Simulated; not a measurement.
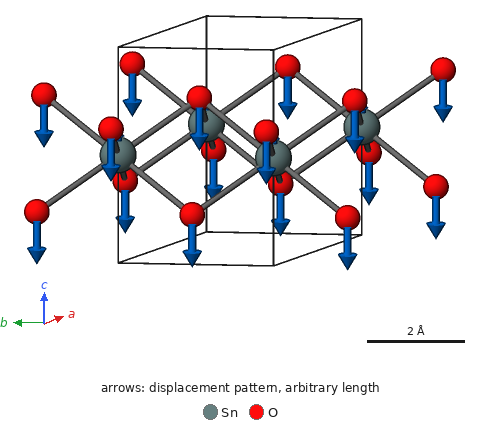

One vibrational mode of solid SnO₂ (a generated structure) at the zone centre. Displacements are drawn as blue arrows; their common scale and sign are arbitrary. The picture is a ball-and-stick view of the cell of the calculation, seen from a free direction.

All numbers below come from DFT PBE+D3(BJ), scalar-relativistic, plane waves, PAW. Settings: plane-wave cutoff 420 eV; k-point mesh 12 × 12 × 6; occupations fixed; no spin polarisation.

Frequencies are those without the non-analytic (LO–TO) term.

What mode is this, and where does it lie in the spectrum?

Answer. This is the A₂u mode at 456 cm⁻¹, optical level 3 of 4, counted from below, infrared-active by symmetry. The O sublattice moves against the Sn sublattice, along c; the kinetic energy is shared as O 79 %, Sn 21 %. Its infrared intensity is 3.8 (D/Å)²/amu.

Time and hardware: the PBE+D3(BJ) phonon run behind this took 12 min of wall time on one thread of Arm Neoverse V2, with a peak memory of 1.2 GiB. The host was shared, and the program was a development build.
